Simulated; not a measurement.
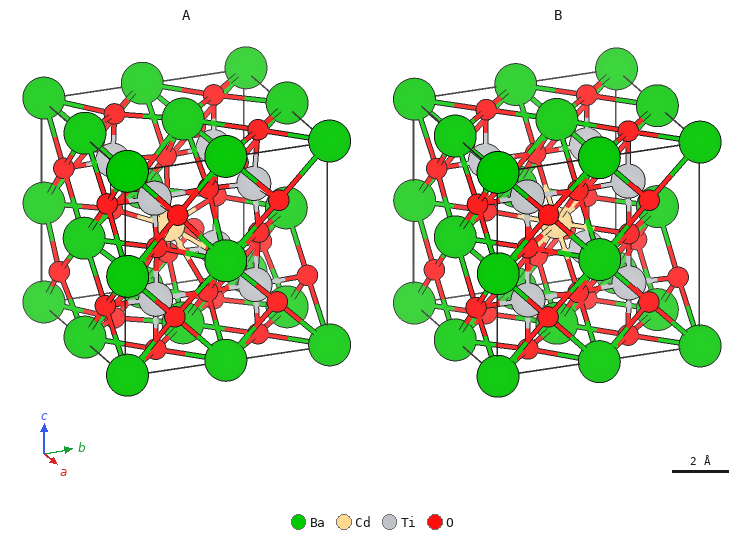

Two geometries of a defect cell of composition Ba$_{7}$CdTi$_{7}$O$_{24}$ (cell charge −1), drawn at one scale. One is the start of a relaxation, the other its converged end. Style: ball-and-stick. Shown: the cell of the calculation (origin shifted), from a free direction.

All numbers below come from DFT, PBEsol, PAW, plane waves. Set-up: plane-wave cutoff 420 eV; k-point mesh 1 × 1 × 1; mesh shifted by (0.25, 0.25, 0.25); collinear spin; atoms relaxed in a fixed cell; force threshold 0.03 eV/Å; at most 80 steps.

Which geometry has the lower energy?

Answer. Structure A is the relaxed one. Over 12 geometry steps the energy falls by 1.968 eV per cell of the calculation. Largest force component: 1.9 eV/Å at the start, 0.02 eV/Å at the end. The atom that moves furthest is the Cd atom (0.67 Å along [−2 −2 −1]). By element the largest moves are Cd 0.67 Å, O 0.20 Å, Ba 0.15 Å, Ti 0.14 Å. The cell doesn't change. Near-neighbour distances that change, for instance: Cd–O 2.837 → 3.548 Å, Cd–O 2.870 → 2.245 Å, Cd–O 2.816 → 3.431 Å, Cd–O 2.826 → 3.422 Å. Bond angles that change, for instance: Ba–O–Ti 89.4° → 98.8°, Ba–O–Ba 179.1° → 169.8°, O–Ti–O 178.8° → 169.5°. The program noted that the starting moments weren't kept.

Limits of the set-up: the periodic images lie only 7.9 Å apart, so the values are limited by the cell's size; the cell is charged, on a uniform background, and energies carry no finite-size correction.

Time and hardware: the PBEsol relaxation behind this (39 atoms in its input) took 24 s of wall time on one NVIDIA GB300 GPU, with 8 threads of Arm Neoverse V2. Launch command: `dft run in.yaml --threads 8 --pin off --max-ram 118750MiB --runs-dir r --events-out ev --progress --plain --backend cuda --devices 0,`. The host was shared, so the time is rough. The program was a development build.
